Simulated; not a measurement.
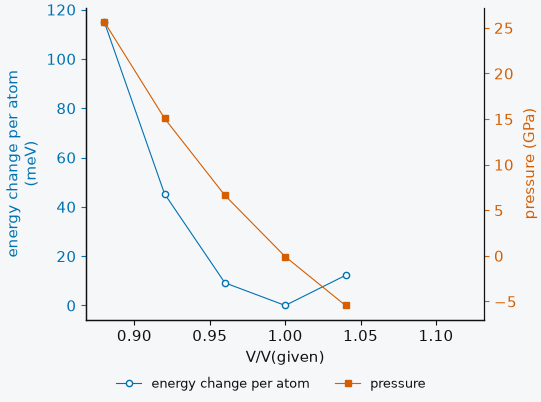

The figure shows the energy change per atom and pressure against V/V(given) for Co, space group Fd-3m (No. 227).

Cell as given: a = 3.429 Å, b = 3.429 Å, c = 3.429 Å, α = 60.00°, β = 60.00°, γ = 60.00°; 2 atoms.

Calculation: plane-wave DFT, scalar-relativistic PAW made under PBE with cores redone for the functional, no dispersion; the given relaxed cell is scaled uniformly, energy at zero smearing counts from the unscaled cell, pressure at the given Fermi-Dirac smearing is positive in compression. Level: PBEsol, no spin polarisation.

wave cutoff 420 eV; smearing width 0.1 eV; k mesh 13×13×13.

V(given) is 14.25 Å³/atom.

The points at V/V(given) 1.08 and 1.12 are left out of the plot. What values does the calculation give there?

```tsv
V/V(given)	energy change per atom (meV)	pressure (GPa)
1.08	42	-9.71
1.12	84	-13.10
```

Note: held non-magnetic: a magnetic state may lie lower.

Run times: 7 timed runs behind this (PBEsol equation of state; inputs of 2 atoms) needed 1.1 to 1.6 s of wall time each (median 1.3 s), on 2 threads of Arm Neoverse V2. The hosts were shared with other jobs. The program was a development build.
